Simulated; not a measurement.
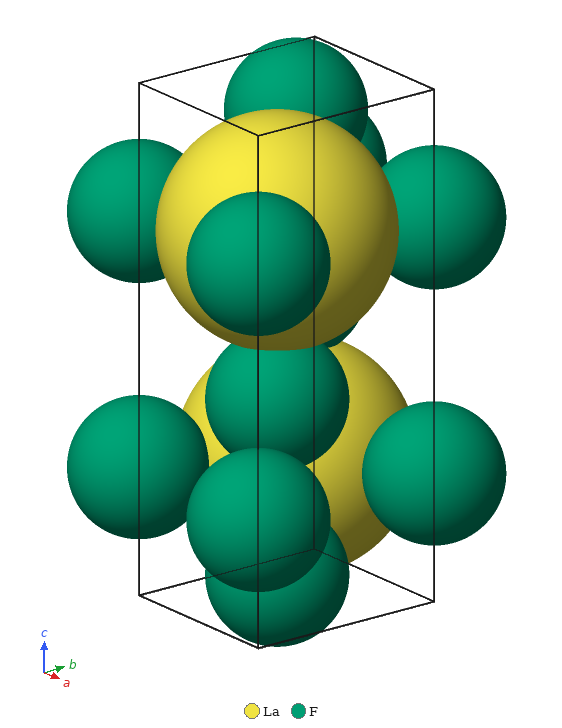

An orthographic space-filling view of the structure, slightly off an axis. One conventional unit cell is outlined, and atoms on its boundary appear in each equivalent place.

LaF₃, space group P6_3/mmc (No. 194), a = 4.198 Å, b = 4.198 Å, c = 7.385 Å, α = 90.00°, β = 90.00°, γ = 120.00°. The model was built from a structure type known for this compound. Earlier steps of the study may have refined or changed the cell and positions. It was the input of a calculation with the program.

This one geometry was computed with an electronic-structure code (DFT, plane waves, PAW) at four levels of theory: PBE with spin-orbit coupling, r2SCAN, PBEsol and LDA.

**Which level gives the highest pressure at this volume, and what does that say about its equilibrium volume?**

Highest: PBE with spin-orbit coupling (0.0 GPa), which points to the largest equilibrium volume. Lowest, with the smallest volume: LDA (-9.3 GPa). Levels within 0.5 GPa of each other can't be told apart.

**How does the band gap change with the level of theory?**

PBE with spin-orbit coupling: a gap of 5.72 eV on the k-mesh; LDA: a gap of 5.78 eV on the k-mesh; PBEsol: a gap of 5.81 eV on the k-mesh; r2SCAN: a gap of 6.65 eV on the k-mesh.

**Collect the results in a table.**

| level | cutoff (eV) | k-mesh of the run's cell | gap (eV) | pressure (GPa) |
| --- | --- | --- | --- | --- |
| PBE with spin-orbit coupling | 420 | 8×8×4 | 5.72 | 0.0 |
| r2SCAN | 500 | 8×8×4 | 6.65 | -2.7 |
| PBEsol | 420 | 8×8×4 | 5.81 | -5.0 |
| LDA | 420 | 8×8×4 | 5.78 | -9.3 |

Gaps are taken on the k-mesh, the band path or extra points of each run.

Wall-clock times with 8 atoms in the input: LDA single point, 0.94 s; PBEsol single point, 0.97 s; r2SCAN single point, 2.1 s; PBE single point with spin-orbit coupling, 7.5 s. They ran on 4 threads of AMD EPYC 9B45 (Zen 5). Launch command: `dft run input.yaml --threads 4 --pin off --max-ram 8192MiB --backend cpu --events-out ev --progress --plain --runs-dir out`. Each time covers all that its run computed. The hosts were shared with other jobs. The program was a development build.
